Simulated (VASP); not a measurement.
Single-point calculation of BeS (part 2 of 2)

BeS (P1, 2 atoms in the cell); DFT, LDA, plane waves, PAW (VASP 6.6.1); cutoff 520 eV, 8×8×8 k-mesh, Fermi–Dirac smearing of 0.02 eV. The structure was built on a prototype by a generator. It belongs to a series of runs on one base structure; here: strained and displaced.

Geometry of the input (Å; fractional positions):
```
-0.0083  2.4096  2.3793
2.4880  0.0256  2.3454
2.5222  2.4100  -0.0087
Be 0.9581  0.9745  0.0326
S  0.2215  0.2646  0.2505
```

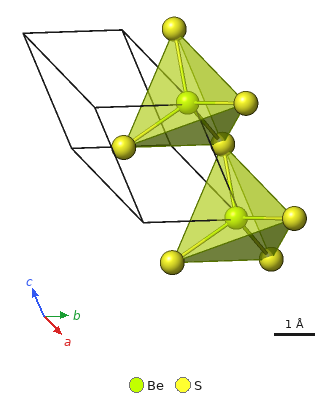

The structure as given in the input (polyhedral view of the reduced cell, seen at an oblique angle; polyhedra are completed across the faces of the cell).

**Parts of OUTCAR, continued**
```
  -0.37500000 -0.37500000  0.25000000       0.004
  -0.25000000 -0.37500000  0.25000000       0.004
  -0.12500000 -0.37500000  0.25000000       0.004
   0.00000000 -0.25000000  0.25000000       0.004
   0.12500000 -0.25000000  0.25000000       0.004
   0.25000000 -0.25000000  0.25000000       0.004
   0.37500000 -0.25000000  0.25000000       0.004
   0.50000000 -0.25000000  0.25000000       0.004
  -0.37500000 -0.25000000  0.25000000       0.004
  -0.25000000 -0.25000000  0.25000000       0.004
  -0.12500000 -0.25000000  0.25000000       0.004
  -0.00000000 -0.12500000  0.25000000       0.004
   0.12500000 -0.12500000  0.25000000       0.004
   0.25000000 -0.12500000  0.25000000       0.004
   0.37500000 -0.12500000  0.25000000       0.004
   0.50000000 -0.12500000  0.25000000       0.004
  -0.37500000 -0.12500000  0.25000000       0.004
  -0.25000000 -0.12500000  0.25000000       0.004
  -0.12500000 -0.12500000  0.25000000       0.004
   0.00000000  0.00000000  0.37500000       0.004
   0.12500000 -0.00000000  0.37500000       0.004
   0.25000000  0.00000000  0.37500000       0.004
   0.37500000 -0.00000000  0.37500000       0.004
   0.50000000  0.00000000  0.37500000       0.004
  -0.37500000 -0.00000000  0.37500000       0.004
  -0.25000000 -0.00000000  0.37500000       0.004
  -0.12500000 -0.00000000  0.37500000       0.004
   0.00000000  0.12500000  0.37500000       0.004
   0.12500000  0.12500000  0.37500000       0.004
   0.25000000  0.12500000  0.37500000       0.004
   0.37500000  0.12500000  0.37500000       0.004
   0.50000000  0.12500000  0.37500000       0.004
  -0.37500000  0.12500000  0.37500000       0.004
  -0.25000000  0.12500000  0.37500000       0.004
  -0.12500000  0.12500000  0.37500000       0.004
   0.00000000  0.25000000  0.37500000       0.004
   0.12500000  0.25000000  0.37500000       0.004
   0.25000000  0.25000000  0.37500000       0.004
   0.37500000  0.25000000  0.37500000       0.004
   0.50000000  0.25000000  0.37500000       0.004
  -0.37500000  0.25000000  0.37500000       0.004
  -0.25000000  0.25000000  0.37500000       0.004
  -0.12500000  0.25000000  0.37500000       0.004
  -0.00000000  0.37500000  0.37500000       0.004
   0.12500000  0.37500000  0.37500000       0.004
   0.25000000  0.37500000  0.37500000       0.004
   0.37500000  0.37500000  0.37500000       0.004
   0.50000000  0.37500000  0.37500000       0.004
  -0.37500000  0.37500000  0.37500000       0.004
  -0.25000000  0.37500000  0.37500000       0.004
  -0.12500000  0.37500000  0.37500000       0.004
   0.00000000  0.50000000  0.37500000       0.004
   0.12500000  0.50000000  0.37500000       0.004
   0.25000000  0.50000000  0.37500000       0.004
   0.37500000  0.50000000  0.37500000       0.004
   0.50000000  0.50000000  0.37500000       0.004
  -0.37500000  0.50000000  0.37500000       0.004
  -0.25000000  0.50000000  0.37500000       0.004
  -0.12500000  0.50000000  0.37500000       0.004
   0.00000000 -0.37500000  0.37500000       0.004
   0.12500000 -0.37500000  0.37500000       0.004
   0.25000000 -0.37500000  0.37500000       0.004
   0.37500000 -0.37500000  0.37500000       0.004
   0.50000000 -0.37500000  0.37500000       0.004
  -0.37500000 -0.37500000  0.37500000       0.004
  -0.25000000 -0.37500000  0.37500000       0.004
  -0.12500000 -0.37500000  0.37500000       0.004
   0.00000000 -0.25000000  0.37500000       0.004
   0.12500000 -0.25000000  0.37500000       0.004
   0.25000000 -0.25000000  0.37500000       0.004
   0.37500000 -0.25000000  0.37500000       0.004
   0.50000000 -0.25000000  0.37500000       0.004
  -0.37500000 -0.25000000  0.37500000       0.004
  -0.25000000 -0.25000000  0.37500000       0.004
  -0.12500000 -0.25000000  0.37500000       0.004
   0.00000000 -0.12500000  0.37500000       0.004
   0.12500000 -0.12500000  0.37500000       0.004
   0.25000000 -0.12500000  0.37500000       0.004
   0.37500000 -0.12500000  0.37500000       0.004
   0.50000000 -0.12500000  0.37500000       0.004
  -0.37500000 -0.12500000  0.37500000       0.004
  -0.25000000 -0.12500000  0.37500000       0.004
  -0.12500000 -0.12500000  0.37500000       0.004
   0.00000000 -0.00000000  0.50000000       0.002
   0.12500000 -0.00000000  0.50000000       0.004
   0.25000000 -0.00000000  0.50000000       0.004
   0.37500000 -0.00000000  0.50000000       0.004
   0.50000000 -0.00000000  0.50000000       0.002
   0.00000000  0.12500000  0.50000000       0.004
   0.12500000  0.12500000  0.50000000       0.004
   0.25000000  0.12500000  0.50000000       0.004
   0.37500000  0.12500000  0.50000000       0.004
   0.50000000  0.12500000  0.50000000       0.004
  -0.37500000  0.12500000  0.50000000       0.004
  -0.25000000  0.12500000  0.50000000       0.004
  -0.12500000  0.12500000  0.50000000       0.004
   0.00000000  0.25000000  0.50000000       0.004
   0.12500000  0.25000000  0.50000000       0.004
   0.25000000  0.25000000  0.50000000       0.004
   0.37500000  0.25000000  0.50000000       0.004
   0.50000000  0.25000000  0.50000000       0.004
  -0.37500000  0.25000000  0.50000000       0.004
  -0.25000000  0.25000000  0.50000000       0.004
  -0.12500000  0.25000000  0.50000000       0.004
  -0.00000000  0.37500000  0.50000000       0.004
   0.12500000  0.37500000  0.50000000       0.004
   0.25000000  0.37500000  0.50000000       0.004
   0.37500000  0.37500000  0.50000000       0.004
   0.50000000  0.37500000  0.50000000       0.004
  -0.37500000  0.37500000  0.50000000       0.004
  -0.25000000  0.37500000  0.50000000       0.004
  -0.12500000  0.37500000  0.50000000       0.004
   0.00000000  0.50000000  0.50000000       0.002
   0.12500000  0.50000000  0.50000000       0.004
   0.25000000  0.50000000  0.50000000       0.004
   0.37500000  0.50000000  0.50000000       0.004
   0.50000000  0.50000000  0.50000000       0.002

 E-fermi :   4.8367

 k-point     1 :       0.0000    0.0000    0.0000
  band No.  band energies     occupation
      1      -9.6278      2.00000
      2       3.4509      2.00000
      3       4.2235      2.00000
      4       4.3759      2.00000
      5       9.3472      0.00000
      6       9.4356      0.00000
      7       9.5828      0.00000
      8      10.3178      0.00000
      9      16.2120      0.00000
     10      17.4873      0.00000
     11      18.5449      0.00000

 k-point     2 :       0.1250    0.0000    0.0000
  band No.  band energies     occupation
      1      -9.4530      2.00000
      2       2.5597      2.00000
      3       3.7365      2.00000
      4       4.1819      2.00000
      5       9.3456      0.00000
      6       9.6852      0.00000
      7      10.3804      0.00000
      8      11.1983      0.00000
      9      15.6007      0.00000
     10      16.5747      0.00000
     11      18.5160      0.00000

 k-point     3 :       0.2500    0.0000    0.0000
  band No.  band energies     occupation
      1      -8.9714      2.00000
      2       0.5704      2.00000
      3       3.2509      2.00000
      4       3.8048      2.00000
      5       9.2854      0.00000
      6      10.0189      0.00000
      7      11.3380      0.00000
      8      13.1727      0.00000
      9      15.6634      0.00000
     10      15.9627      0.00000
     11      18.1090      0.00000

 k-point     4 :       0.3750    0.0000    0.0000
  band No.  band energies     occupation
      1      -8.3592      2.00000
      2      -1.1474      2.00000
      3       2.8992      2.00000
      4       3.5103      2.00000
      5       9.1859      0.00000
      6       9.9791      0.00000
      7      11.6995      0.00000
      8      14.6642      0.00000
      9      16.8341      0.00000
     10      17.3034      0.00000
     11      18.2713      0.00000

 k-point     5 :       0.5000    0.0000    0.0000
  band No.  band energies     occupation
      1      -8.0399      2.00000
      2      -1.8557      2.00000
      3       2.7714      2.00000
      4       3.4047      2.00000
      5       9.1275      0.00000
      6       9.9054      0.00000
      7      11.6947      0.00000
      8      15.0980      0.00000
      9      18.2274      0.00000
     10      18.6063      0.00000
     11      19.4482      0.00000

 [... the levels of 254 k-points are left out ...]

 k-point   260 :       0.5000    0.5000    0.5000
  band No.  band energies     occupation
      1      -7.9995      2.00000
      2      -1.7373      2.00000
      3       2.4226      2.00000
      4       3.4967      2.00000
      5       9.1549      0.00000
      6       9.8921      0.00000
      7      11.1726      0.00000
      8      14.8558      0.00000
      9      18.5407      0.00000
     10      18.9778      0.00000
     11      19.5986      0.00000

  Total       -0.8619124     -0.0303650      0.0288785     -0.7880252     -0.4463924      0.5824722
  in kB      -48.5116617     -1.7090572      1.6253923    -44.3530131    -25.1246406     32.7837192
  external PRESSURE =     -16.1984422 kB  Pullay stress =       0.0000000 kB

 POSITION                                       TOTAL-FORCE (eV/Angst)
 -----------------------------------------------------------------------------------
      2.49883      2.41215      4.56492         0.457067     -0.572263      1.131419
      1.28830      1.14421      1.14543        -0.457067      0.572263     -1.131419
 -----------------------------------------------------------------------------------
    total drift:                                0.000041      0.000010      0.000004

  FREE ENERGIE OF THE ION-ELECTRON SYSTEM (eV)
  ---------------------------------------------------
  free  energy   TOTEN  =       -11.0204505887 eV

  energy  without entropy=      -11.0204505887  energy(sigma->0) =      -11.02045059
```

**Results in brief**

```tsv
quantity	value
outcome	converged
space group (tolerance 0.01 Å)	P1 (1)
electrons treated	8
free energy	−11.0205 eV
Fermi energy	4.837 eV
band gap	2.40 eV
pressure	−1.62 GPa
largest force (length of the vector)	1.348 eV/Å
hardware	1 CPU thread, shared host
wall time	29 s
peak memory	0.19 GiB
```

Hardware used: one MPI rank of Intel Xeon 6975P-C. The machine was shared with other jobs.
